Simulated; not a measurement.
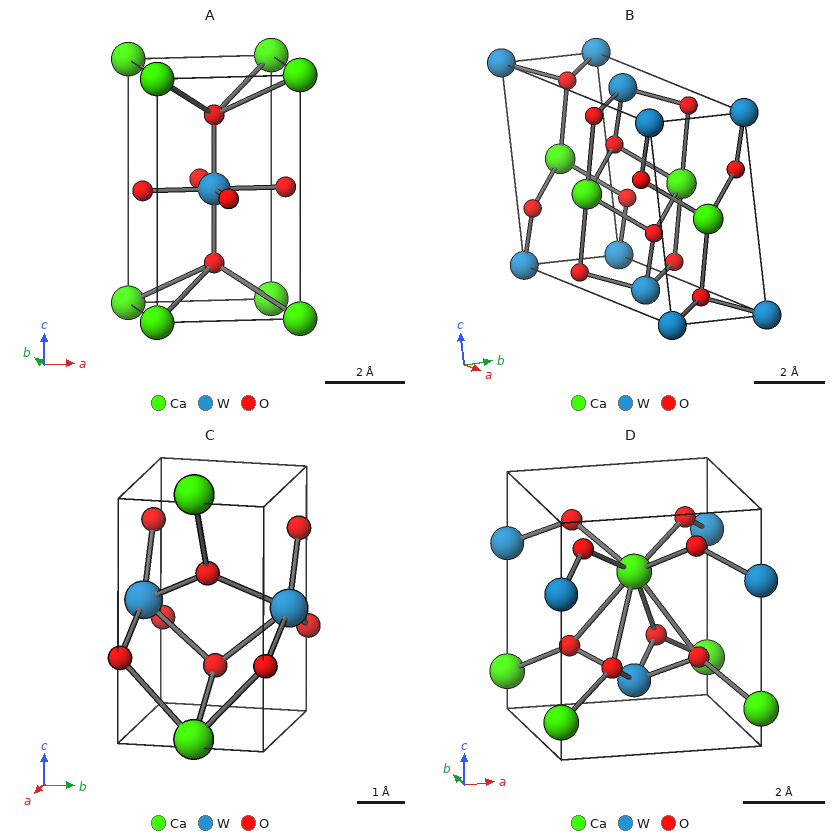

Four structures of CaWO₄, each relaxed to rest (conventional cells in solid outline, small ones repeated, each panel with its own scale). Method: DFT, PBEsol, plane waves, PAW, without spin polarisation.

What are the structures shown?

A: 6 atoms a cell on a primitive tetragonal lattice, P4/mmm; B: 12 atoms a cell on a base-centred monoclinic lattice, C2/m; C: 6 atoms a cell on a primitive monoclinic lattice, Pm; D: 12 atoms a cell on a body-centred tetragonal lattice, I4.

Which of these is lowest in energy, and how far above it do the others lie?

C, then B (+78 meV/atom), A (+228 meV/atom) and D (+715 meV/atom), energies at zero smearing.

Collect the results in a table.

| panel | structure | E − E(lowest) (meV/atom) | volume (Å³/atom) | gap (eV) |
| --- | --- | --- | --- | --- |
| C | Pm | 0 | 11.2 | 2.03 |
| B | C2/m | 78 | 13.6 | 1.92 |
| A | P4/mmm | 228 | 14.6 | 0.10 |
| D | I4 | 715 | 13.2 | 0.20 |

Some of these may be structure types tried for this composition rather than known phases, and the most stable form need not be among them. Gaps are taken on the k-mesh, the band path or extra points of each run.

Timing: 4 timed runs behind this (PBEsol relaxation; inputs of 6 atoms) took 23 s to 5.2 min of wall time each, on 2 threads of Arm Neoverse V1 or Arm Neoverse V2. Launch command: `dft run input.yaml --threads 2 --pin off --max-ram 2211MiB --backend cpu --events-out ev --progress --plain --runs-dir out`. The hosts were shared, and the program was a development build.
